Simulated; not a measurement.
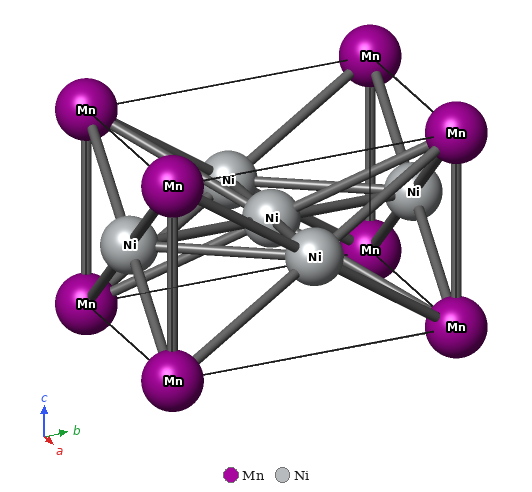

Drawn in the ball-and-stick manner and seen slightly off an axis. Lines trace the edges of the conventional unit cell. Cell: a = 4.72 Å, b = 4.72 Å, c = 2.42 Å, α = 90.00°, β = 90.00°, γ = 120.00°.

It derives from a random cell made by a generator, so it need not be a real form of the compound. Earlier steps of the study may have refined or changed the cell and positions. It was run through an electronic-structure code as a DFT input.

**Describe the crystal.**

It has the composition MnNi3. It takes space group P6/mmm (No. 191) on a primitive hexagonal lattice. Cell content 1 Mn, 3 Ni; Z = 1. About every Mn there are twelve Ni and two Mn (about 2.7 Å to Ni, 2.4 Å to Mn). Each Ni is bonded to six Ni and four Mn (about 2.4 Å to Ni, 2.7 Å to Mn). The bonds build a three-dimensional framework.

Run with DFT PBE, scalar-relativistic, plane waves, PAW and these settings: a 420 eV plane-wave basis, a 12×12×18 k-point grid, Gaussian smearing of 0.1 eV, collinear spins.

**Which atoms carry magnetic moments in this run, and how do they order?**

The state reached is ferromagnetic. Sizes: Mn 2.8 μB and Ni 0.6 μB; net moment 4.4 μB in the run's cell of 4 atoms.

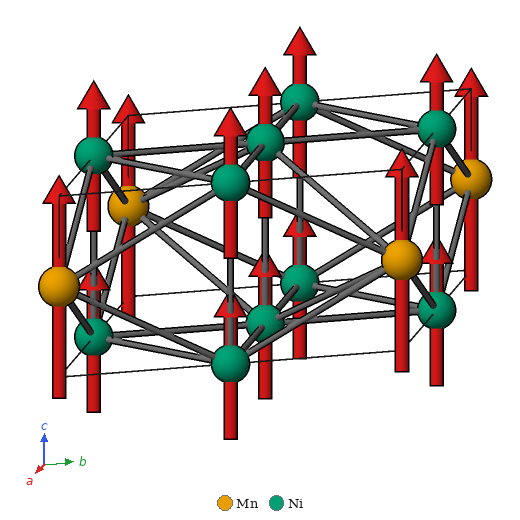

Site moments above 0.25 μB as arrows, small induced ones on non-metal atoms left out (red along the largest or up, blue against, purple across). The run's cell of 4 atoms is drawn, so axes and origin can differ from the first picture.

**What does the calculation say: metal or gapped?**

No gap: in this calculation bands cross the Fermi level.

**Estimate the Bader charges.**

Mn +0.45 e; Ni -0.15 e.

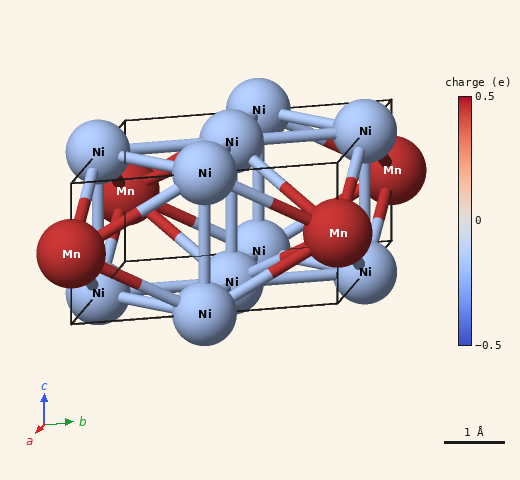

The atoms coloured by those charges. The run's cell of 4 atoms is drawn, so axes and origin can differ from the first picture.

**Has the structure come to rest?**

Yes. All forces vanish to within 0.01 eV/Å. The pressure is 0.0 GPa, close to zero.

Timing: the run behind this (4 atoms in its input, 2 SCF iterations) took 40 s (wall time) on 4 threads of Arm Neoverse V1, with a peak memory of 0.86 GiB. The command was `dft run input.yaml --threads 4 --pin off --max-ram 8192MiB --backend cpu --events-out ev --progress --plain --runs-dir out`. The host was shared, so the time is rough. The program was a development build.
